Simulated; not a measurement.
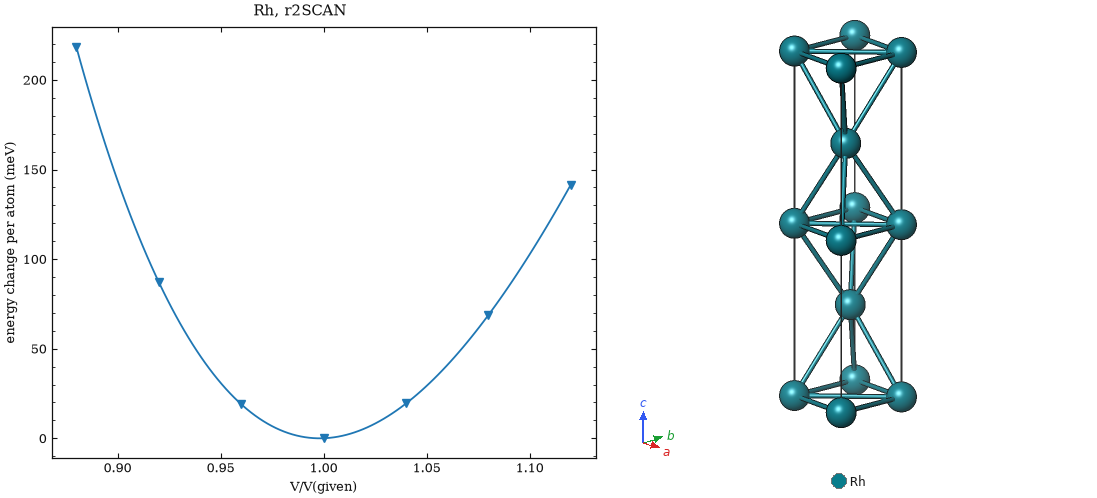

Plotted: energy change per atom against V/V(given) for Rh, space group P6_3/mmc (No. 194). The conventional cell is drawn beside the plot.

Structure:
```yaml
crystal:
  lattice:
    - [2.69037, 0.00000, 0.00000]
    - [-1.34518, 2.32993, 0.00000]
    - [0.00000, 0.00000, 8.77948]
  atoms:
    - { symbol: Rh, position: [0.00000, 0.00000, 0.00000] }
    - { symbol: Rh, position: [0.00000, 0.00000, 0.50000] }
    - { symbol: Rh, position: [0.33333, 0.66667, 0.25000] }
    - { symbol: Rh, position: [0.66667, 0.33333, 0.75000] }
```

Computed with an electronic-structure code: plane-wave DFT, scalar-relativistic PAW made under PBE with cores redone for the functional, no dispersion; the given relaxed cell is scaled uniformly, energy at zero smearing counts from the unscaled cell, pressure at the given Fermi-Dirac smearing is positive in compression. Level: r2SCAN, no spin polarisation.

wave cutoff 500 eV; smearing width 0.1 eV; k mesh 15×15×4.

V(given) is 13.76 Å³/atom.

> How stiff is the solid, and where is its volume at rest?

A third-order Birch–Murnaghan fit gives V0 = 13.73 Å³/atom, B0 = 281 GPa and B′ = 5.2.

Time and hardware: 7 timed runs behind this (r2SCAN equation of state; inputs of 4 atoms) needed 19 to 35 s of wall time each (median 27 s), on one thread of Intel Xeon Platinum 8259CL (Skylake/Cascade Lake). The hosts were shared, so the times are rough. The program was a development build.
